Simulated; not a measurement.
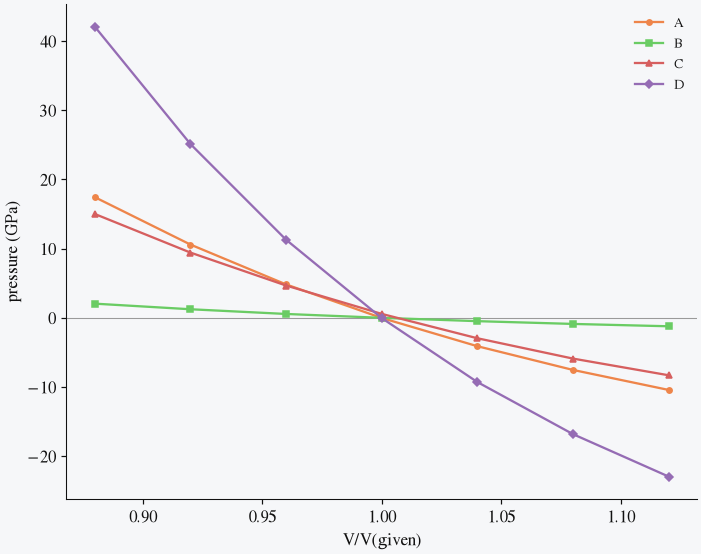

The plot gives the computed pressure against V/V(given), with one curve for each element, for Cr, Li, P and Ti (all in space group Fm-3m (No. 225)). The labels are replaced by letters.

How it was computed, with an electronic-structure code: plane-wave DFT, scalar-relativistic PAW made under PBE with cores redone for the functional, no dispersion; the given relaxed cell is scaled uniformly, energy at zero smearing counts from the unscaled cell, pressure at the given Fermi-Dirac smearing is positive in compression. Level: r2SCAN, no spin polarisation.

- wave cutoff: 500 eV
- smearing width: 0.1 eV

Which letter stands for which compound?

A: Ti; B: Li; C: P; D: Cr.

Note: held non-magnetic: a magnetic state may lie lower (Cr).

Time and hardware: 28 timed runs behind this (r2SCAN equation of state) took 2.2 to 7.6 s of wall time each (median 4.6 s), on one thread of Intel Xeon Platinum 8259CL (Skylake/Cascade Lake). The hosts were shared, and the program was a development build.
